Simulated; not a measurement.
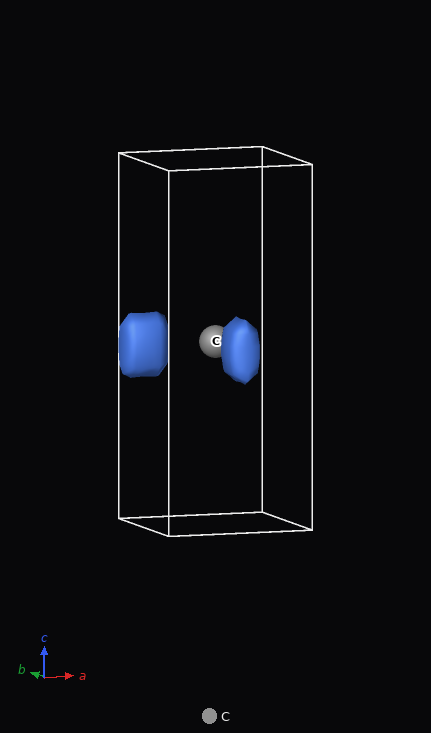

C. Isosurface of the electron localisation function at 0.8 (blue), seen slightly off an axis. Core shells and regions of very low density are left out.

Space group P4/mmm; a structure generated by program, which may or may not match a known phase.

Method: DFT PBE, scalar-relativistic, plane waves, PAW.

In a PAW calculation such maps are meaningful between the atoms, not at the nuclei.

Describe the localisation domains.

Answer. At this value the surface marks out two regions between bonded C–C atoms, counted in one cell of 1 atoms. Regions shared between cells count once. Profiles from the grid: C–C (1.62 Å): the ELF peaks at about 0.85 between the atoms.

Does the calculation give a band gap?

Answer. It has no gap at the Fermi level in this calculation.

Timing: the PBE cell relaxation behind this took 14 s (wall time) on one thread of Arm Neoverse V2, with a peak memory of 0.42 GiB. The host was shared, and the program was a development build.
